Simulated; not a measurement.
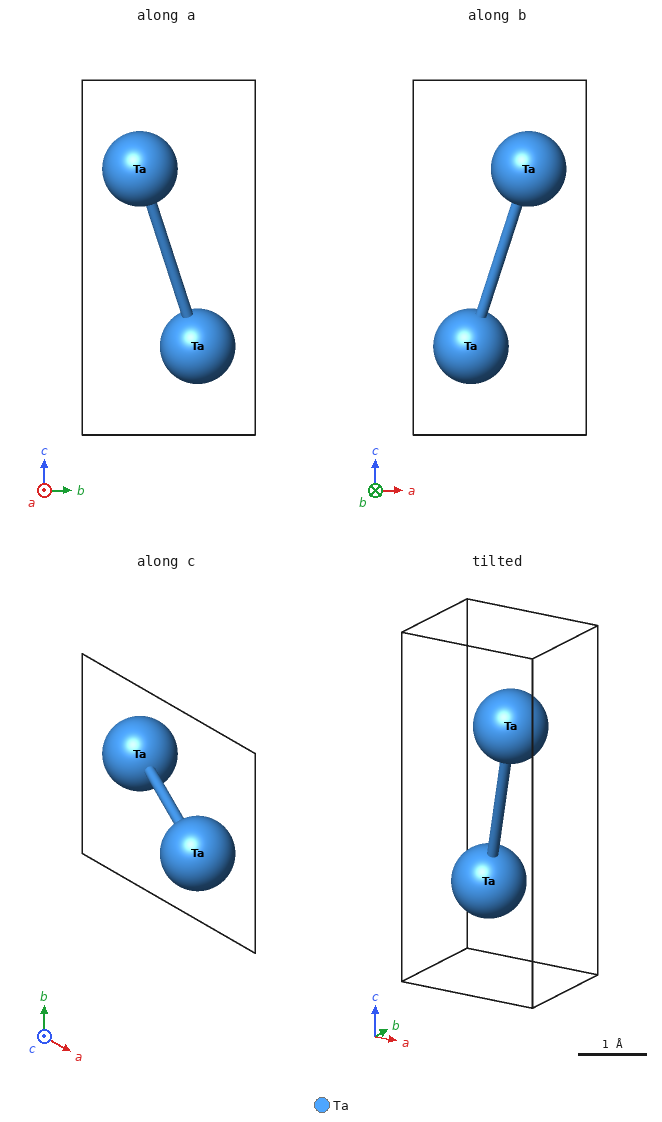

Crystal structure, ball-and-stick style, seen along the a axis, along the b axis, along the c axis and slightly off an axis. The parallelepiped is the conventional unit cell.

Lattice parameters: a = 2.9740 Å, b = 2.9740 Å, c = 5.2847 Å, α = 90.000°, β = 90.000°, γ = 120.000°.

Give the structure in the form of a CIF in P1 with every atom of the cell.

Answer.
```cif
data_structure
_symmetry_space_group_name_H-M 'P 1'
_symmetry_Int_Tables_number 1
_cell_length_a 2.9740
_cell_length_b 2.9740
_cell_length_c 5.2847
_cell_angle_alpha 90.000
_cell_angle_beta 90.000
_cell_angle_gamma 120.000
_cell_volume 40.48
loop_
_atom_site_label
_atom_site_type_symbol
_atom_site_fract_x
_atom_site_fract_y
_atom_site_fract_z
_atom_site_occupancy
Ta1 Ta 0.3333 0.6667 0.2500 1
Ta2 Ta 0.6667 0.3333 0.7500 1
```

Starting structure: a structure type filled with this element by a generator (whether the element takes this form wasn't checked). Earlier steps of the study may have refined or changed the cell and positions. A calculation with the program used it as input.

At this level of theory the cell isn't at rest (stretched, at -12 GPa), so its distances can differ from those at equilibrium, the more so the softer the solid.

The PBE equation of state behind this (2 atoms in its input) took 8.2 s of wall time on one thread (processor not recorded). The program was a development build.
